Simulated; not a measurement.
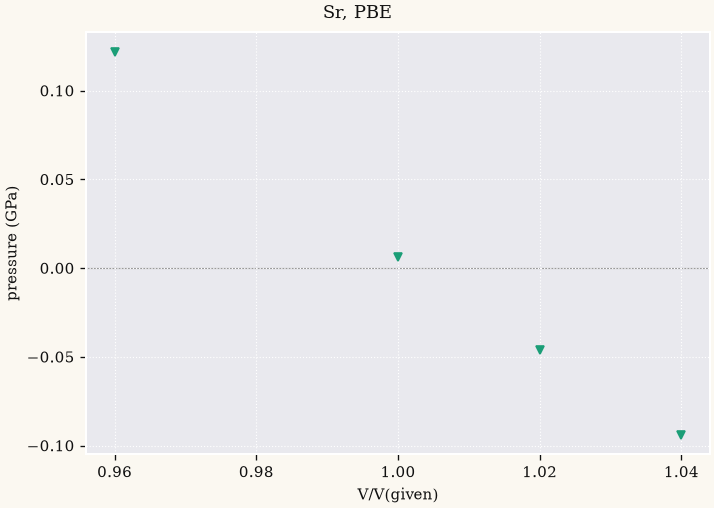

The picture above shows the pressure against V/V(given) for Sr, space group Fd-3m (No. 227).

Cell as given: a = 6.801 Å, b = 6.801 Å, c = 6.801 Å, α = 60.00°, β = 60.00°, γ = 60.00°; 2 atoms.

Calculation: periodic Kohn-Sham DFT of a crystal at fixed atoms, scaled to the stated factor times the given cell; pressure positive in compression. Level: PBE.

method frozen-core PAW; relativity scalar; k mesh 11×11×11; occupations Fermi–Dirac; smearing width 0.08 eV; wave cutoff 420 eV; PAW set soft_2.

V(given) is 111.22 Å³/atom.

The point at V/V(given) 0.98 is left out of the plot. What does the calculation give there?

```tsv
V/V(given)	pressure (GPa)
0.98	0.062
```

Time and hardware: 5 timed runs behind this (inputs of 2 atoms) took 6.8 to 22 s of wall time each (median 7.4 s), on one thread (processor not recorded). The program was a development build.
